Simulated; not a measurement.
**Au(100) / 3 layers Pt(100) / Au(100): resistance against film thickness**

Wanted: interface resistance and thickness dependence for Au(100) / 3 layers Pt(100) / Au(100).

Method: plane-wave DFT, PBEsol, PAW files; ballistic transport by layer matching (Landauer), zero bias.

## 1. The structure

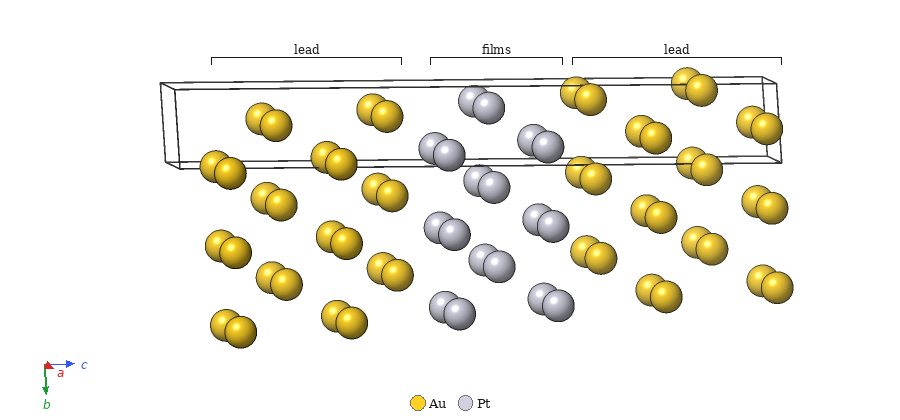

The cell as given, from the side, with the c axis across the page (gold yellow, platinum light grey). 2×3×1 cells are drawn.

The cell holds 11 atoms: 8 Au and 3 Pt. Cell: a = 2.884 Å, b = 2.884 Å, c = 21.848 Å, α = 86.2°, β = 86.2°, γ = 90.0°. It derives from Au and Pt. Regions: lead, 8 atoms (8 Au); films, 3 atoms (3 Pt). The structure is stacked along c, and the current runs across the ab planes.

## 2. With 3 layers

The film is laid into the lead at the lead's in-plane lattice, and the cell closes on the lead's own image. The mesh across the current, 26×26, is finer than the density's, because channels open and close sharply across the zone. Energies from -1 to 1 eV in steps of 0.036 eV cover the slope of the Fermi function at 300 K, so the program can form a conductance.

The input, input.yaml:

```yaml
crystal:
  lattice:
    - [2.8837582304, 0.0, 0.0]
    - [0.0, 2.8837582304, 0.0]
    - [1.4418791152, 1.4418791152, 21.7530124784]
  atoms:
    - { symbol: Au, position: [0.9765650275, 0.9765650275, 0.0468699451] }
    - { symbol: Au, position: [0.4296950824, 0.4296950824, 0.1406098352] }
    - { symbol: Au, position: [0.8828251373, 0.8828251373, 0.2343497254] }
    - { symbol: Au, position: [0.3359551923, 0.3359551923, 0.3280896155] }
    - { symbol: Pt, position: [0.7916801465, 0.7916801465, 0.416639707] }
    - { symbol: Pt, position: [0.25, 0.25, 0.5] }
    - { symbol: Pt, position: [0.7083198535, 0.7083198535, 0.583360293] }
    - { symbol: Au, position: [0.1640448077, 0.1640448077, 0.6719103845] }
    - { symbol: Au, position: [0.6171748627, 0.6171748627, 0.7656502746] }
    - { symbol: Au, position: [0.0703049176, 0.0703049176, 0.8593901648] }
    - { symbol: Au, position: [0.5234349725, 0.5234349725, 0.9531300549] }
kpoints:
  mp_grid: { grid: [13, 13, 2] }
hamiltonian:
  xc: pbesol
scf:
  occupations: { method: fermi_dirac, width: 0.1 }
output:
  transmission: { leads: [[0, 1]], kmesh: [26, 26], e_range: [-1.0, 1.0], de: 0.036 }
  write_potential: true
  write_density: true
  volumetric_format: npy
  elf: true
```

Command:

```bash
$ dft run input.yaml --threads 4 --pin off --max-ram 8192MiB --backend cpu --events-out ev --progress --plain --runs-dir out
```

Numbers of over 12 decimals in the logs are rounded to 6 here.

Log:

```text
Warning: crystal.symmetry: narrowed to the stabiliser of the k-point mesh — unitary ops 16 → 4; excluded 12 operations that carry a point of the 13×13×2 mesh (shift [0, 0, 0]) off the mesh (the run samples exactly the mesh kpoints.mp_grid names, as under crystal.symmetry.detect: false, and its converged state has the mesh's symmetry, not the crystal's; ε∞, the Born charges and the force constants of a linear response (`dielectric:` by the response, `phonons.method: dfpt`) are averaged over those of the crystal's operations that the state keeps within a tolerance, where `mesh_tensors`, `unaveraged_element` or `gamma_mean_max_change_ev_ang2` stands beside them; [rest of the remark cut]
Engine: dft, aarch64-unknown-linux-gnu
Pseudopotentials: kind: paw
Pseudopotential: Au, paw, valence charge 19, recommended cutoff 420 eV (normal), Au.paw
Pseudopotential: Pt, paw, valence charge 18, recommended cutoff 420 eV (normal), Pt.paw
Functional definition: PBEsol
  exchange = pbesol_x
  correlation = pbesol_c
Crystal: 11 atoms, lattice volume = 180.899 Å³
Basis set: ecut = 420 eV, 3525 PW (Γ)
Bands: 124, of which v1, the nominal top of the filled ones, is band 103 counted from 1 (102 counted from 0)
Symmetry: 4 space group operations
k-points: 98 of 338
Non-local potential: Au, projectors of the file, l = 0: 3, l = 1: 2, l = 2: 2, l = 3: 1
Non-local potential: Pt, projectors of the file, l = 0: 3, l = 1: 2, l = 2: 2, l = 3: 1
PAW form: soft (Blöchl's): semilocal exchange-correlation on the pseudo side does not see the compensation charge
PAW frozen core: Au, regenerated for the run's functional, and the local potential with it (the file was generated under x = pbe(κ = 0.804, μ = 0.219515), c = pbe(β = 0.066725))
PAW frozen core: Pt, regenerated for the run's functional, and the local potential with it (the file was generated under x = pbe(κ = 0.804, μ = 0.219515), c = pbe(β = 0.066725))
PAW one-centre angular grid: Au, 590 points (default); XC on 64 Gauss nodes
PAW one-centre angular grid: Pt, 590 points (default); XC on 64 Gauss nodes
Initial density: superposition of atomic densities (neutral atoms: chi_scale 0, normalization atom), corrected by the library's trained network
Initial wavefunctions: pseudopotential atomic-orbital guess
Functional: x = pbesol(κ = 0.804, μ = 0.123457), c = pbesol(β = 0.046)
SCF iter   1: F=—  HF=-141208.192682 eV  |F-HF|=—  |Δ(HF+E_count)|=         —  Δρ=6.93e-3  dr2=8.39e-2  ethr=1.77e-3  ⟨swp⟩=4.9  Hψ=37076  notcnv=0  defer=639
preconditioner: auto → Kerker (q_TF=auto, 2.788 Å⁻¹)  [metal: Δε(μ)=0.000 eV  Ē_g=10.214 eV  σ=0.100 eV  W_gap=0.00  n_scr=66 (ndim 8)  ℏωp=30.0 eV  f_vac=0.000  D(μ)=7.59/eV (n_scr^D=66)]
SCF iter   2: F=—  HF=-141208.183194 eV  |F-HF|=—  |Δ(HF+E_count)|=   9.49e-3  Δρ=3.47e-3  dr2=3.10e-2  ethr=4.07e-5  ⟨swp⟩=2.3  Hψ=18296  notcnv=0  defer=691
SCF iter   3: F=—  HF=-141208.177490 eV  |F-HF|=—  |Δ(HF+E_count)|=   5.70e-3  Δρ=6.13e-4  dr2=1.20e-2  ethr=1.50e-5  ⟨swp⟩=2.2  Hψ=15770  notcnv=0  defer=691
SCF iter   4: F=—  HF=-141208.177232 eV  |F-HF|=—  |Δ(HF+E_count)|=   2.58e-4  Δρ=1.54e-4  dr2=1.65e-3  ethr=5.84e-6  ⟨swp⟩=1.0  Hψ=11189  notcnv=0  defer=691
SCF iter   5: F=—  HF=-141208.177170 eV  |F-HF|=—  |Δ(HF+E_count)|=   6.20e-5  Δρ=8.06e-5  dr2=2.90e-4  ethr=8.02e-7  ⟨swp⟩=1.0  Hψ=11189  notcnv=0  defer=691
SCF iter   6: F=—  HF=-141208.177170 eV  |F-HF|=—  |Δ(HF+E_count)|=   5.61e-8  Δρ=3.52e-5  dr2=8.94e-6  ethr=1.41e-7  ⟨swp⟩=1.0  Hψ=11189  notcnv=0  defer=691
SCF iter   7: F=—  HF=-141208.177133 eV  |F-HF|=—  |Δ(HF+E_count)|=   3.62e-5  Δρ=9.03e-6  dr2=1.33e-6  ethr=4.34e-9  ⟨swp⟩=1.1  Hψ=11256  notcnv=0  defer=691
SCF iter   8: F=—  HF=-141208.177133 eV  |F-HF|=—  |Δ(HF+E_count)|=   1.11e-7  Δρ=3.69e-6  dr2=2.68e-7  ethr=6.46e-10  ⟨swp⟩=1.1  Hψ=11252  notcnv=0  defer=691
SCF iter   9: F=-141208.177133 eV  HF=-141208.177133 eV  |F-HF|=2.83e-8  |Δ(HF+E_count)|=   2.16e-8  Δρ=1.52e-6  dr2=3.01e-8  ethr=4.85e-11  ⟨swp⟩=8.3  Hψ=39615  notcnv=0
SCF 1 converged in 9 iterations: F = -141208.177133 eV  dr2 = 3.01e-8
  greatest PAW one-centre occupation: 1.001 electrons in one spin orbital (limit 2), on the Au atom at site 7 (counted from 0), in its partial waves of l = 0
transmission: 699 of 6954 steps passed
transmission: 1391 of 6954 steps passed
[...]
transmission: 6954 of 6954 steps passed
SCF converged after 9 iterations
Free energy (F): -141208.177133 eV
Harris-Foulkes:  -141208.177133 eV  (|F-HF|=2.83e-8)
Internal energy: -141207.938897 eV  (E = F + TS)
E sigma→0 (E₀):  -141208.058015 eV
Entropy (-TS):   -0.238236 eV (-21.658 meV/atom)
Fermi energy:    21.205475 eV
--- Per-component energies (eV) ---
  E_band       = -2065.115712
  E_kinetic    = 6752.044165
  E_local      = -18194.741471  (includes V_loc(G=0)·N_el)
  E_nonlocal   = 1230.322292
  E_hartree    = 7516.634710
  E_xc         = -2594.423712
  E_vxc        = -3105.112097  (∫ρ·V_xc dr)
  E_paw        = -104474.464255  (= ΣΔE_a)
  E_vpaw       = -3780.911264  (= ΣTr[D̂ρ^β])
  E_aug_tail   = 0.012126  (compensation charges beyond the density's cutoff)
  E_ewald      = -31446.659529
  E_core_change = 3.336776  (= ΣΔE_core)
  E_smearing   = -0.238236  (= −TS)
  E_closure    = -0.000000  (closes the sum)
  Σ components = -141208.177133   (vs F -141208.177133, Δ=0.00e0)
--- Band table (eV; the first three rows and the last of 98) ---
  k-point 0: bands = [... 99 lower, 19.4212, 19.6629, 19.8026, 19.8027, 19.9728, 20.2936, 21.0491, 21.1547, ... 17 higher]
  k-point 1: bands = [... 99 lower, 19.4066, 19.7726, 19.7727, 19.9517, 20.2936, 20.7666, 20.8379, 21.0491, ... 17 higher]
  k-point 2: bands = [... 99 lower, 19.4471, 19.8128, 19.9128, 20.1433, 20.2326, 20.4244, 20.6884, 21.0176, ... 17 higher]
  k-point 97: bands = [... 99 lower, 22.2679, 22.3511, 22.5805, 23.9585, 24.1307, 24.2635, 24.4233, 25.5806, ... 17 higher]
--- Transmission ---
  basis      : 69 plane waves across, 38 finite elements along
  points     : 183, standing for a mesh of 26 x 26
  filling    : by the input's occupations and mesh, since the crystals that have channels conduct as metals do. If one of these is a semiconductor, that mesh has misplaced its level
  energies   : 56 from -1.000000 to 0.980000 eV about the Fermi level, 0.036000 eV apart; the leads are filled to 0.000000 eV, and channels, transmission and decay are at 0.008000 eV
  crystal 0  : Au1, at the sites [0, 1], period 2.0391 Å, over 16.31 Å; its Hamiltonian steps by up to 9.6 meV
    offset         : up to 0.0000 Å between an atom of the period and one for which it stands
    filled         : 21.4 meV over the level at which it is neutral
    channels       : 9.541420e-1 a spin
    conductance    : 8.8437e14 S/m² at 300 K; may be off by some 0.0 % by where its bands' edges are placed, 4.9 % from the k-mesh, 0.5 % from the distance to neutral
    slowest decay  : 0.0696 /Å at (0.5000, 0.2308)
  junction   : crystal 0 to crystal 0, 0.70 to 20.41 Å
    transmission   : 6.359554e-1 a spin
    conductance    : 5.9017e14 S/m² at 300 K (5.9975e14 on every other point, 5.9079e14 on every other energy)
    error estimate : 0.1 % from the energy spacing and 0.0 % from band edges of the leads and from resonances (wavevectors taken as independent; lower de), 5.2 % from the k-mesh, 5.4 % from the steps of its leads' Hamiltonians or their offsets (lay more layers), 2.3 % from the distance to neutral
    resistance     : 5.6370e-4 Ω µm² beyond half of each lead's own
```

Elapsed: 4 min, on 4 threads of Arm Neoverse V2, shared host; peak memory 1.7 GiB.

Numbers from this step:

```yaml
free_energy: -141208.1771 eV
energy_at_zero_smearing: -141208.0580 eV
fermi_energy: 21.21 eV
cell_area: 8.316 Å²
step_of_the_lead_s_potential: 9.6 meV
ballistic_conductance_of_the_lead: 8.84e14 S/m²
estimated_errors_of_the_lead_s_conductance: 0, 4.9, 0.5 % (band edges, k-mesh, distance from neutral)
lead_conductance_per_cell: 0.9492 G₀
conductance_of_the_junction: 5.90e14 S/m²
junction_conductance_per_cell: 0.6334 G₀
estimated_errors_of_the_junction_s_conductance: 0.1, 0, 5.2, 5.4, 2.3 % (energy step, band edges, k-mesh, leads' steps, distance from neutral)
area_resistance_that_the_stack_adds_contact_term_taken_off_spin_by_spin: 0.5637 fΩ m²
```

Per spin. Table of transmission, zone mean by energy, zero at the Fermi level:

```
energy (eV)  transmission, zone mean
     -1.000                    0.472
     -0.892                    0.545
     -0.784                    0.558
     -0.640                    0.633
     -0.568                    0.643
     -0.532                    0.638
     -0.424                    0.640
     -0.316                    0.570
     -0.172                    0.546
     -0.064                    0.604
      0.008                    0.636
      0.044                    0.677
      0.152                    0.768
      0.296                    0.823
      0.404                    0.816
      0.512                    0.829
      0.620                    0.849
      0.764                    0.879
      0.872                    0.887
      0.980                    0.904
```

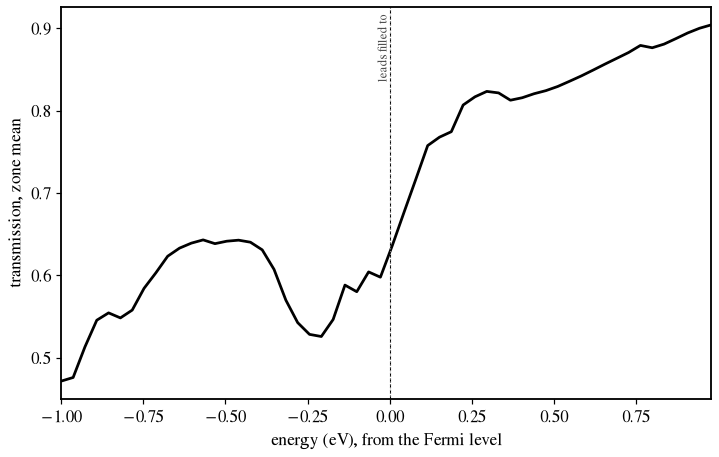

Transmission, zone mean, plotted against energy.

Per spin. Open channels, zone mean, lead against energy, zero at the Fermi level:

```
energy (eV)  open channels, zone mean, lead
     -1.000                           0.818
     -0.892                           0.842
     -0.784                           0.836
     -0.640                           0.877
     -0.532                           0.901
     -0.424                           0.913
     -0.316                           0.913
     -0.172                           0.919
     -0.064                           0.942
      0.008                           0.954
      0.044                           0.966
      0.152                           0.966
      0.296                           0.996
      0.404                           0.978
      0.512                           0.978
      0.620                            1.00
      0.764                            1.03
      0.872                            1.03
      0.980                            1.04
```

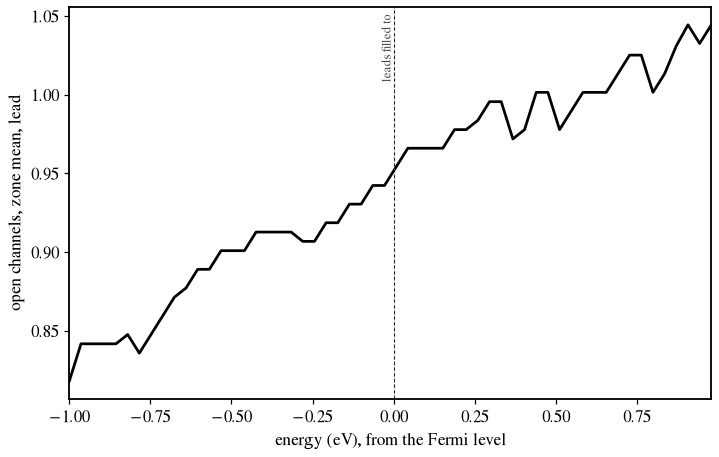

Open channels, zone mean, lead, plotted against energy.

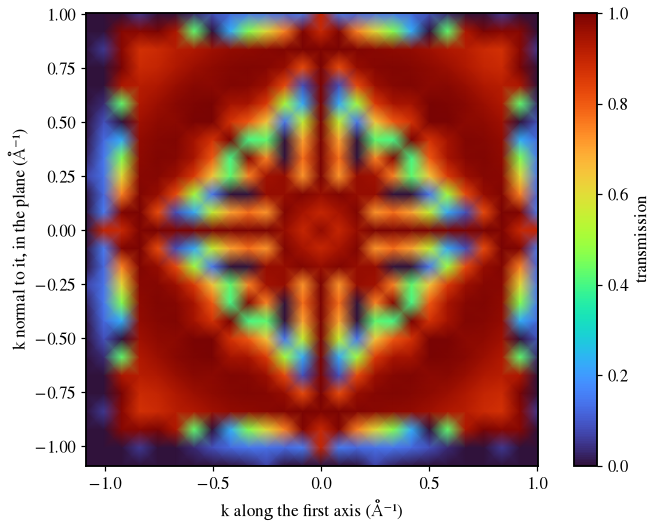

Transmission over k1 and k2. At 0.0080 eV from the Fermi level.

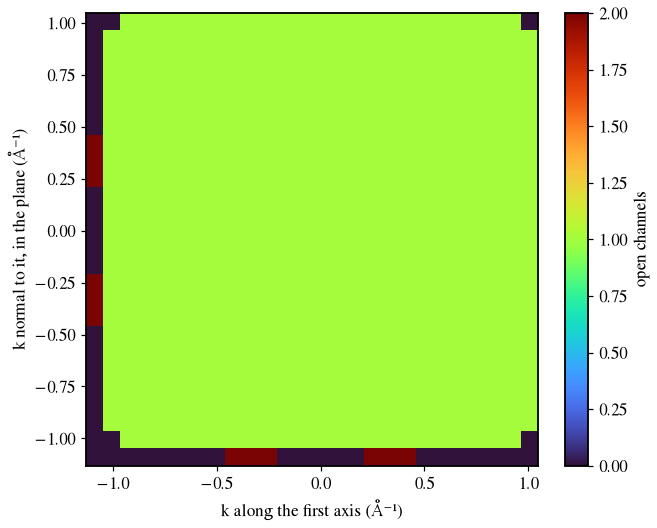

Open channels over k1 and k2. At 0.0080 eV from the Fermi level.

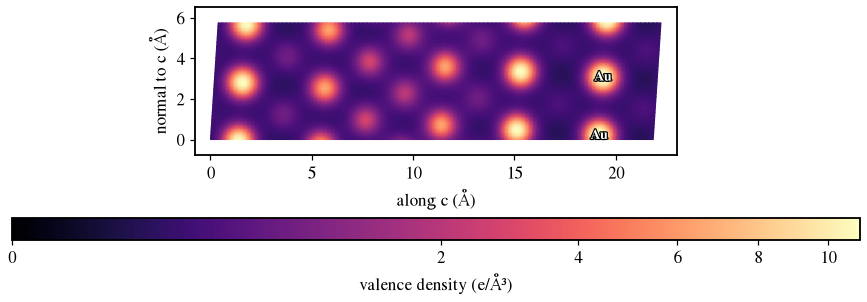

Valence density in the ca plane at fractional y = 0.070, with atoms of Au within 0.2 Å of it. It is the smooth field of the valence electrons, not physical close to the nuclei. The colour scale is stretched toward low values.

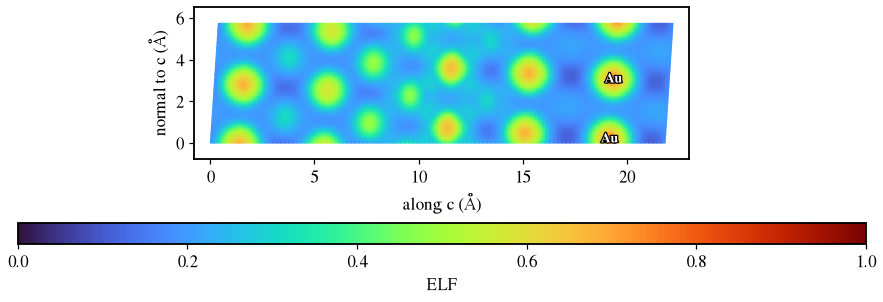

ELF in the ca plane at fractional y = 0.070, with atoms of Au within 0.2 Å of it. It is the smooth field of the valence electrons, not physical close to the nuclei.

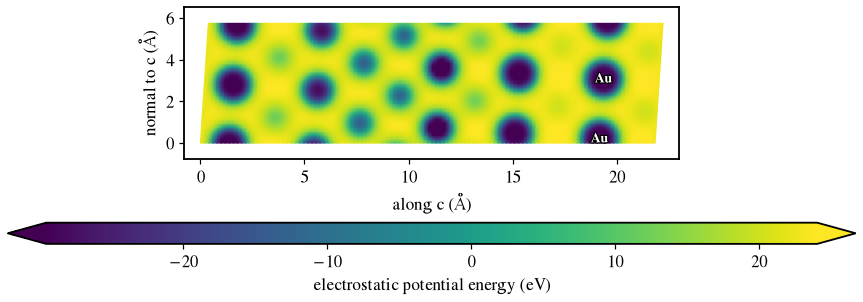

Electrostatic potential energy in the ca plane at fractional y = 0.070, with atoms of Au within 0.2 Å of it. With pseudopotentials it is smooth inside the atoms' cores, unlike the true potential.

The lead's potential steps by 9.6 meV from period to period, small in itself. The program estimates the junction's conductance to 5.2 % from the k-mesh, 2.3 % from the leads' distance from neutral and 5.4 % from their steps.

By hand: 1/G − 1/G_lead = 1/0.5902 − 1/0.8844 = 0.564 fΩ m² with G in 10¹⁵ S/m².

## 3. With 5 layers, k-mesh 13×13×1, film layers 5

The stack now holds 5 film layers; the k-mesh follows the cell, and the energies span -0.27 to 0.27 eV.

System of this step: Au(100) / 5 layers Pt(100) / Au(100). The cell holds 13 atoms: 8 Au and 5 Pt. Its edges and angles: a = 2.884 Å, b = 2.884 Å, c = 25.461 Å, α = 86.8°, β = 86.8°, γ = 90.0°. It derives from Au and Pt. Regions: lead, 8 atoms (8 Au); films, 5 atoms (5 Pt). The structure is stacked along c, and the current runs across the ab planes.

The input, input.yaml:

```yaml
crystal:
  lattice:
    - [2.8837582304, 0.0, 0.0]
    - [0.0, 2.8837582304, 0.0]
    - [1.4418791152, 1.4418791152, 25.379687464]
  atoms:
    - { symbol: Au, position: [0.979913809, 0.979913809, 0.040172382] }
    - { symbol: Au, position: [0.439741427, 0.439741427, 0.120517146] }
    - { symbol: Au, position: [0.899569045, 0.899569045, 0.20086191] }
    - { symbol: Au, position: [0.359396663, 0.359396663, 0.281206674] }
    - { symbol: Pt, position: [0.8214483776, 0.8214483776, 0.3571032448] }
    - { symbol: Pt, position: [0.2857241888, 0.2857241888, 0.4285516224] }
    - { symbol: Pt, position: [0.75, 0.75, 0.5] }
    - { symbol: Pt, position: [0.2142758112, 0.2142758112, 0.5714483776] }
    - { symbol: Pt, position: [0.6785516224, 0.6785516224, 0.6428967552] }
    - { symbol: Au, position: [0.140603337, 0.140603337, 0.718793326] }
    - { symbol: Au, position: [0.600430955, 0.600430955, 0.79913809] }
    - { symbol: Au, position: [0.060258573, 0.060258573, 0.879482854] }
    - { symbol: Au, position: [0.520086191, 0.520086191, 0.959827618] }
kpoints:
  mp_grid: { grid: [13, 13, 1] }
hamiltonian:
  xc: pbesol
scf:
  occupations: { method: fermi_dirac, width: 0.1 }
output:
  transmission:
    leads: [[0, 1]]
    kmesh: [26, 26]
    e_range: [-0.27, 0.27]
    de: 0.036
  write_potential: true
  write_density: true
  volumetric_format: npy
```

Log:

```text
[...]
Crystal: 13 atoms, lattice volume = 211.059 Å³
Basis set: ecut = 420 eV, 4113 PW (Γ)
Bands: 146, of which v1, the nominal top of the filled ones, is band 121 counted from 1 (120 counted from 0)
Symmetry: 4 space group operations
k-points: 49 of 169
[...]
--- Transmission ---
  basis      : 69 plane waves across, 42 finite elements along
  points     : 183, standing for a mesh of 26 x 26
[...]
filled         : 18.7 meV over the level at which it is neutral
    channels       : 9.541420e-1 a spin
[...]
slowest decay  : 0.0591 /Å at (0.5000, 0.2308)
  junction   : crystal 0 to crystal 0, 0.70 to 24.04 Å
    transmission   : 6.694735e-1 a spin
[...]
resistance     : 4.8487e-4 Ω µm² beyond half of each lead's own
[key lines of the parts left out:]
SCF converged after 9 iterations
Free energy (F): -165975.840016 eV
Fermi energy:    21.481233 eV
```

Run time: 1.9 min. Hardware: 4 threads; peak memory 1.5 GiB.

Numbers from this step:

```yaml
free_energy: -165975.8400 eV
energy_at_zero_smearing: -165975.6957 eV
fermi_energy: 21.48 eV
step_of_the_lead_s_potential: 12 meV
estimated_errors_of_the_lead_s_conductance: 0, 5, 0.4 % (band edges, k-mesh, distance from neutral)
lead_conductance_per_cell: 0.9486 G₀
conductance_of_the_junction: 6.19e14 S/m²
junction_conductance_per_cell: 0.6640 G₀
estimated_errors_of_the_junction_s_conductance: 0.3, 0, 5.5, 5.6, 0.8 % (energy step, band edges, k-mesh, leads' steps, distance from neutral)
area_resistance_that_the_stack_adds_contact_term_taken_off_spin_by_spin: 0.4849 fΩ m²
```

Per spin. Transmission, zone mean against energy, zero at the Fermi level:

```
energy (eV)  transmission, zone mean
     -0.270                    0.630
     -0.234                    0.650
     -0.198                    0.663
     -0.162                    0.641
     -0.126                    0.622
     -0.090                    0.631
     -0.054                    0.652
     -0.018                    0.656
      0.018                    0.669
      0.054                    0.691
      0.090                    0.688
      0.126                    0.701
      0.162                    0.700
      0.198                    0.715
      0.234                    0.706
      0.270                    0.748
```

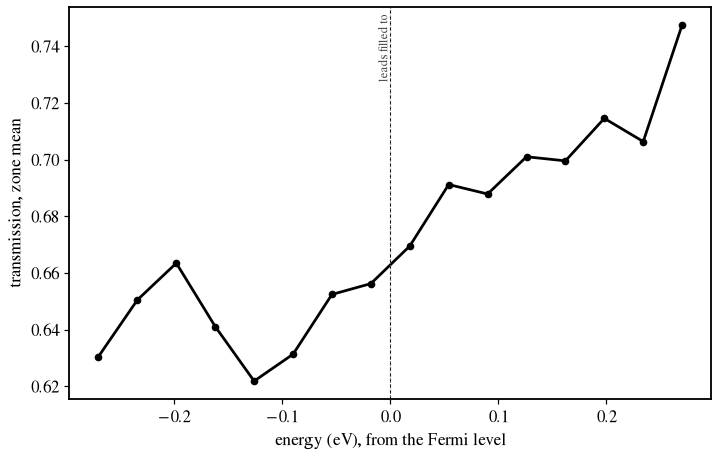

Transmission, zone mean, plotted against energy.

The conductance of the junction is 6.2e14 S/m², 4.8 % over the 5.9e14 S/m² of the last finished run, within the error estimates, leads' steps apart, of 5.2 and 5.5 %.

(Continued in part 2 of 2.)

[Logs are printed without paths, hosts, clocks, repeated set-up lines and the standing remarks that a program may print on its own settings, such as how far it seeks lower states.]

[Hosts, paths, dates, database ids (printed as entryN), source tags and the programs' standing remarks are cut or masked in the printed files.]
